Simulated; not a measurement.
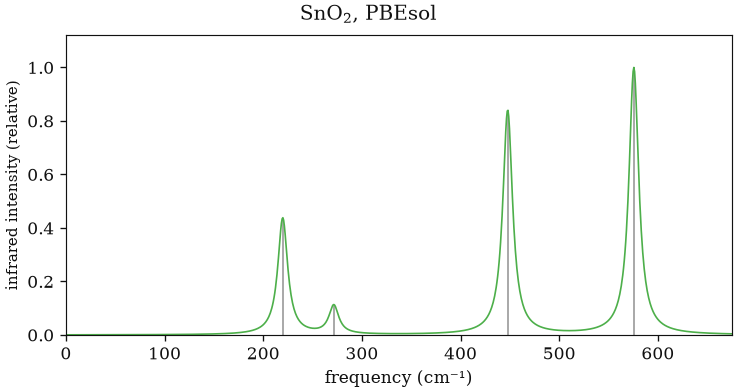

The figure shows the infrared spectrum of the zone-centre phonons for SnO₂, space group P4_2/mnm (No. 136) (cell built by us, not taken from a database). Lines are broadened by Lorentzians of 12 cm⁻¹ full width; the spectrum is scaled to its strongest line. These are zero-field (TO) frequencies; inactive modes don't show.

Structure:
```
CELL_PARAMETERS angstrom
4.76912 0.00000 0.00000
0.00000 4.76912 0.00000
0.00000 0.00000 3.21198
ATOMIC_POSITIONS crystal
Sn 0.50000 0.50000 0.50000
Sn 0.00000 0.00000 0.00000
O 0.19372 0.80628 0.50000
O 0.80628 0.19372 0.50000
O 0.30628 0.30628 0.00000
O 0.69372 0.69372 0.00000
```

Calculation: perturbation theory at the zone centre of a relaxed insulator, optical modes (intensities summed over a level), dielectric tensors and Born charges, a negative frequency is imaginary, spin-unpolarised plane waves. Level: PBEsol.

periodic directions 3; potentials PAW; wave cutoff 420 eV; k mesh 4×4×6.

Question: Which are the strongest infrared lines?

Answer: The strongest infrared line is at 575.7 cm⁻¹, followed by 447.8 (84 % of it), 219.8 (44 % of it) and 271.5 (11 % of it).

Keep in mind: empty bands loosely converged; response not fully shown to be converged on the k mesh; reference bands not vouched for.

The computed values:

```json
{"frequency (cm⁻¹)": "103.5", "degeneracy": "1", "infrared ((debye/Å)²/amu)": "0"}
{"frequency (cm⁻¹)": "143.3", "degeneracy": "1", "infrared ((debye/Å)²/amu)": "0"}
{"frequency (cm⁻¹)": "219.8", "degeneracy": "2", "infrared ((debye/Å)²/amu)": "19.7"}
{"frequency (cm⁻¹)": "271.5", "degeneracy": "2", "infrared ((debye/Å)²/amu)": "4.82"}
{"frequency (cm⁻¹)": "342.0", "degeneracy": "1", "infrared ((debye/Å)²/amu)": "0"}
{"frequency (cm⁻¹)": "447.8", "degeneracy": "1", "infrared ((debye/Å)²/amu)": "37.9"}
{"frequency (cm⁻¹)": "453.9", "degeneracy": "2", "infrared ((debye/Å)²/amu)": "0"}
{"frequency (cm⁻¹)": "545.1", "degeneracy": "1", "infrared ((debye/Å)²/amu)": "0"}
{"frequency (cm⁻¹)": "575.7", "degeneracy": "2", "infrared ((debye/Å)²/amu)": "45.1"}
{"frequency (cm⁻¹)": "607.8", "degeneracy": "1", "infrared ((debye/Å)²/amu)": "0"}
{"frequency (cm⁻¹)": "733.0", "degeneracy": "1", "infrared ((debye/Å)²/amu)": "0"}
```

Run time: the PBEsol phonon run behind this took 42 s on one NVIDIA H100 GPU, with 2 threads of AMD EPYC 7R13 (Zen 3). The host was shared, and the program was a development build.
